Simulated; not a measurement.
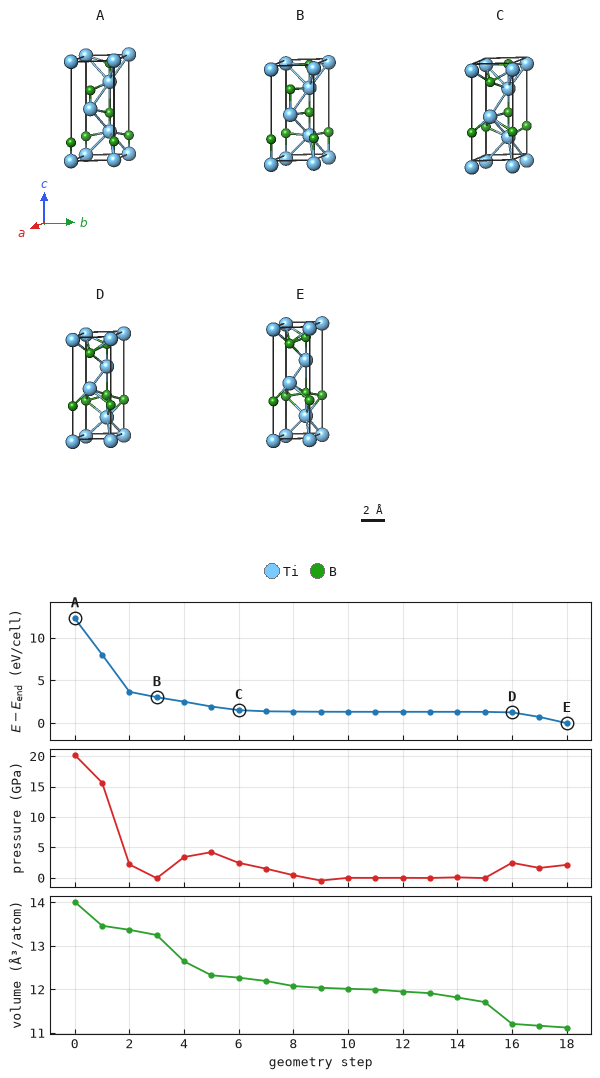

Frames of a relaxation of solid TiB (a generated structure, set up in P6_3mc), marked on the history of the run. A ball-and-stick model of the cell of the calculation, seen slightly off an axis.

Case: stacking ABCB.

The calculation used DFT PBEsol, scalar-relativistic, plane waves, PAW.

Input file:
```yaml
crystal:
  lattice:
    - [3.8296272382, 0.0, 0.0]
    - [-1.9148136191, 3.3165544753, 0.0]
    - [0.0, 0.0, 8.8260836013]
  atoms:
    - { symbol: Ti, position: [0.0, 0.0, 0.0] }
    - { symbol: B, position: [0.0, 0.0, 0.1875] }
    - { symbol: Ti, position: [0.3333333333, 0.6666666667, 0.25] }
    - { symbol: B, position: [0.3333333333, 0.6666666667, 0.4375] }
    - { symbol: Ti, position: [0.6666666667, 0.3333333333, 0.5] }
    - { symbol: B, position: [0.6666666667, 0.3333333333, 0.6875] }
    - { symbol: Ti, position: [0.3333333333, 0.6666666667, 0.75] }
    - { symbol: B, position: [0.3333333333, 0.6666666667, 0.9375] }
basis:
  ecutwfc: 420
kpoints:
  mp_grid: { grid: [12, 12, 5] }
hamiltonian:
  xc: pbesol
scf:
  occupations: { method: gaussian, width: 0.1 }
output:
  forces: true
  stress: true
  eigenvalues: true
  populations: true
  write_density: true
  write_potential: true
  elf: true
  volumetric_format: npy
relax:
  adjacent_minimum: "off"
  f_tol: 0.01
  max_steps: 45
  cell: { stress_tol: 0.05 }
```

Launched with:
```bash
dft run input.yaml --threads 1 --pin off --max-ram 2560MiB --backend cpu --events-out ev --progress --plain --runs-dir out
```

**Describe the path.**

The run was cut off at its time limit before the relaxation converged, so the last structure is only a point on the way. The largest moves relative to the cell, 1.50 Å, are those of B2 and B6. B6 goes along +c. By element the largest moves are B 1.50 Å, Ti 0.77 Å. Cell: a = b 3.830 → 3.223 Å (−15.8 %), c 8.826 → 9.894 Å (+12.1 %). Volume −20.6 %. Near-neighbour distances that change, for instance: Ti1–B2 1.655 → 3.518 Å, B2–B4 3.124 → 1.901 Å, B2–Ti5 3.535 → 2.346 Å, Ti1–Ti3 3.124 → 2.634 Å. New near contacts form: B2–Ti5 (3.53 → 2.35 Å), Ti1–B6 (3.53 → 2.35 Å). Near contacts open: Ti1–B2 (1.65 → 3.52 Å), Ti5–B6 (1.65 → 3.52 Å). Bond angles that change, for instance: Ti7–B6–Ti7 114.3° → 80.7°, B4–Ti5–B4 114.3° → 98.2°, Ti1–B8–Ti1 114.3° → 98.2°. The space group stays P6_3mc (No. 186). After 18 geometry steps the energy has fallen by 12.285 eV per cell of the calculation. Largest force component: 9.8 eV/Å at the start, 0.5 eV/Å at the end. Pressure: 20.22 GPa at the start and 2.14 GPa at the end. Cost: 9 min on 1 thread of Arm Neoverse V2, with other jobs on the host, peak memory 0.49 GiB. From step 0 to 3: B atoms move most (0.35 Å), volume −5.4 %, energy −9.244 eV per cell of the calculation. From step 3 to 6: B atoms move most (0.53 Å), volume −7.4 %, energy −1.519 eV per cell of the calculation. From step 6 to 16: B atoms move most (0.52 Å), volume −8.7 %, energy −0.263 eV per cell of the calculation. From step 16 to 18: B atoms move most (0.17 Å), volume −0.8 %, energy −1.258 eV per cell of the calculation.

```csv
step,"E − E(0), meV/atom","largest force component, eV/Å","pressure, GPa","volume, Å³/atom"
0,0.00,9.8383,20.22,14.013
1,-530.00,6.8534,15.66,13.464
2,-1076.44,2.1938,2.21,13.371
3,-1155.56,1.2889,-0.05,13.251
4,-1221.55,1.3373,3.43,12.646
5,-1292.45,0.9389,4.24,12.326
6,-1345.45,0.5602,2.47,12.272
7,-1362.60,0.2969,1.51,12.194
8,-1366.58,0.3737,0.44,12.079
9,-1368.95,0.1087,-0.44,12.039
10,-1369.70,0.0268,0.01,12.015
11,-1369.78,0.0126,0.01,11.999
12,-1369.90,0.0126,0.01,11.952
13,-1369.96,0.0054,-0.01,11.915
14,-1370.10,0.0154,0.10,11.817
15,-1370.78,0.0307,-0.03,11.711
16,-1378.28,0.6696,2.49,11.210
17,-1444.92,0.5846,1.64,11.166
18,-1535.59,0.4961,2.14,11.125
```
